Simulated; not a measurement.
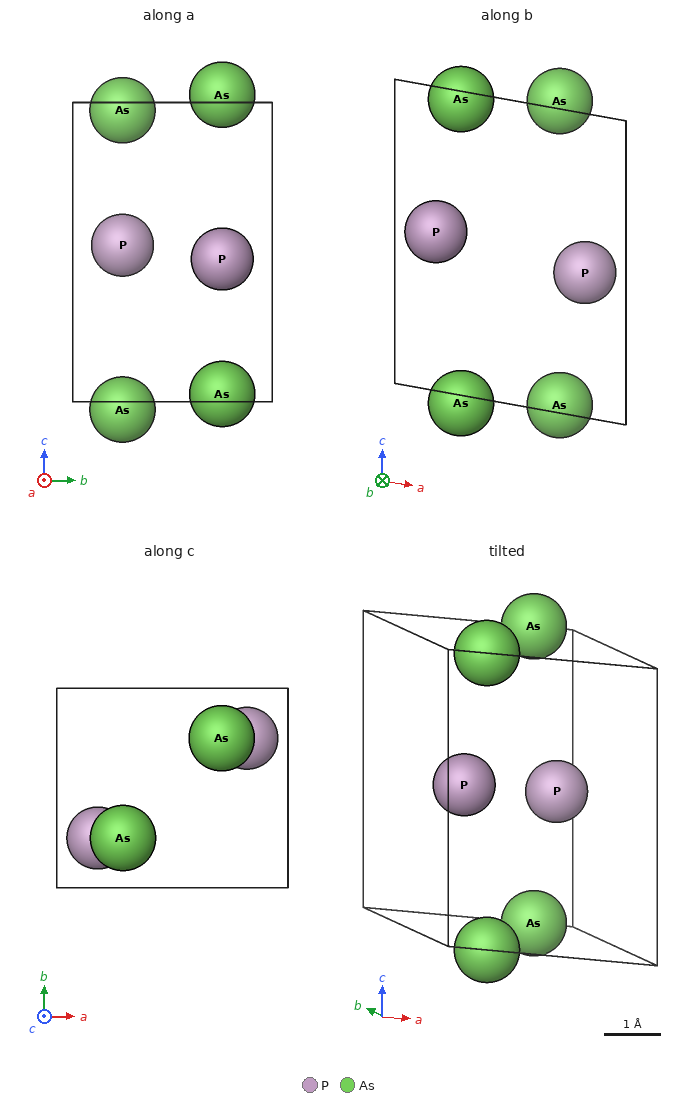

An orthographic spheres-only view of the structure, along the a axis, along the b axis, along the c axis and slightly off an axis. One conventional unit cell is framed, with atoms on its boundary repeated.

Lattice parameters: a = 4.228 Å, b = 3.592 Å, c = 5.474 Å, α = 90.00°, β = 100.19°, γ = 90.00°.

### Give the structure in the form of a table of Wyckoff sites, with free fractional coordinates to two decimals.

Space group P2_1/m (No. 11).
```json
{"atom": "P", "site": "2e", "x": "0.18", "y": "0.25", "z": "0.52"}
{"atom": "As", "site": "2e", "x": "0.29", "y": "0.25", "z": "0.97"}
```

Provenance: a structure type filled with these elements by a generator (whether the compound takes this form wasn't checked). Earlier steps of the study may have refined or changed the cell and positions. A calculation with the program used it as input.

Run time: the PBE single point behind this (4 atoms in its input) took 3.2 min on one thread of Intel Xeon Platinum 8259CL (Skylake/Cascade Lake), with a peak memory of 1.4 GiB. The host was shared, and the program was a development build.
